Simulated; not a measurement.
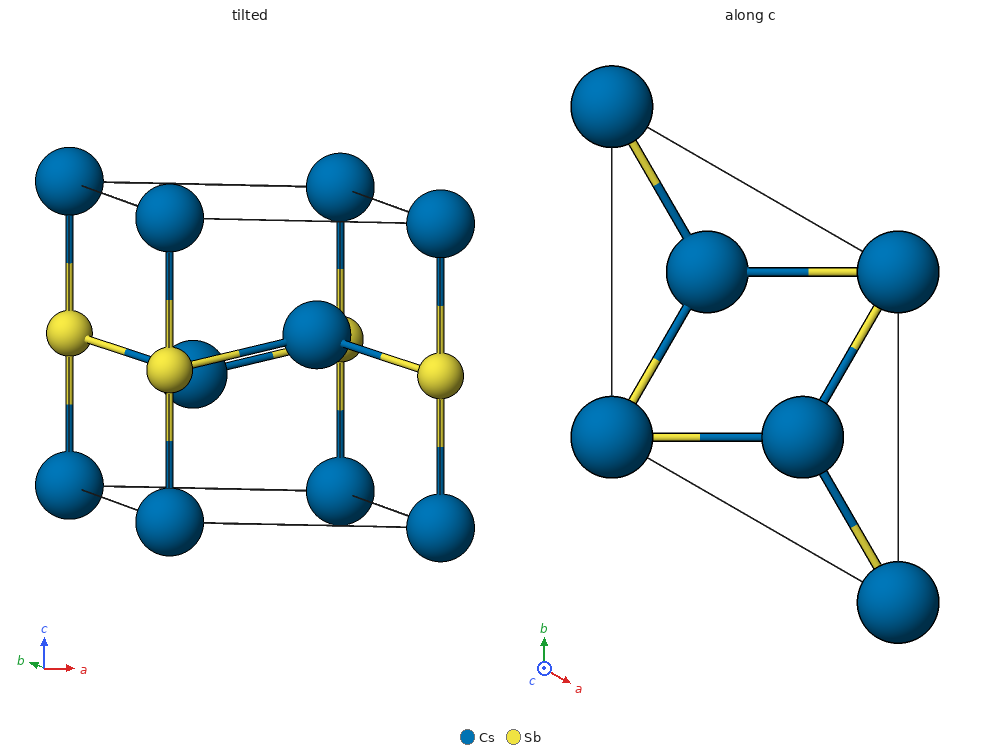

Shown here is a ball-and-stick view of the crystal, taken slightly off an axis and along the c axis. The frame is the conventional unit cell; atoms at its boundary are shown with their periodic copies. Cell: a = 6.80 Å, b = 6.80 Å, c = 7.63 Å, α = 90.00°, β = 90.00°, γ = 120.00°.

Provenance: a structure type filled with these elements by a generator (whether the compound takes this form wasn't checked). Earlier steps of the study may have refined or changed the cell and positions. It was the input of a calculation with the program.

Question: Give a description of the structure.

Answer: Its composition is Cs$_{3}$Sb. It belongs to space group P-3m1 (No. 164) and has a primitive hexagonal lattice. The cell comprises 1 formula unit: 3 Cs, 1 Sb. Each Sb atom is coordinated by eight Cs in a distorted cubic arrangement at about 3.8 to 4.0 Å. Cs takes two kinds of site: 2d with three Sb at about 4.0 Å; 1a with two Sb in a linear arrangement at about 3.8 Å. The bonds build a three-dimensional framework.

Level of theory and settings: DFT PBE, scalar-relativistic, plane waves, PAW, plane waves up to 420 eV, k-points on a 12×12×6 grid, Gaussian smearing of 0.1 eV, no spin polarisation.

Question: Classify it as metallic or gapped, with the value.

Answer: No gap: in this calculation bands cross the Fermi level.

Question: List the Bader charges.

Answer: Cs +0.59 e; Sb -1.78 e.

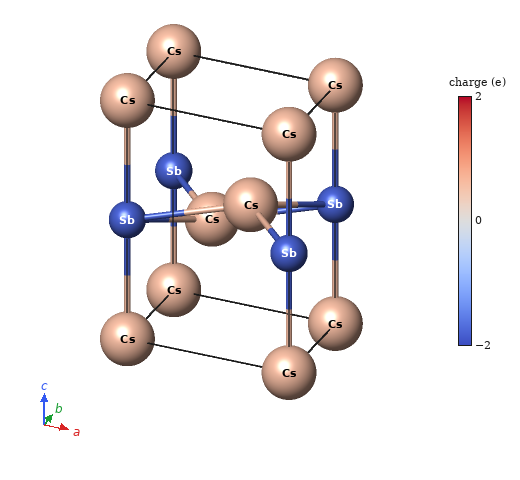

The atoms coloured by those charges. The run's cell of 4 atoms is drawn.

Question: Is this an equilibrium geometry for the method given?

Answer: Yes. All forces vanish to within 0.01 eV/Å. The pressure is 0.0 GPa, close to zero.

The PBE single point behind this (4 atoms in its input) needed 3 min on one thread of Arm Neoverse V2, with a peak memory of 1.4 GiB. Launch command: `dft run input.yaml --threads 1 --pin off --max-ram 3072MiB --backend cpu --events-out ev --progress --plain --runs-dir out`. The host was shared with other jobs. The program was a development build.
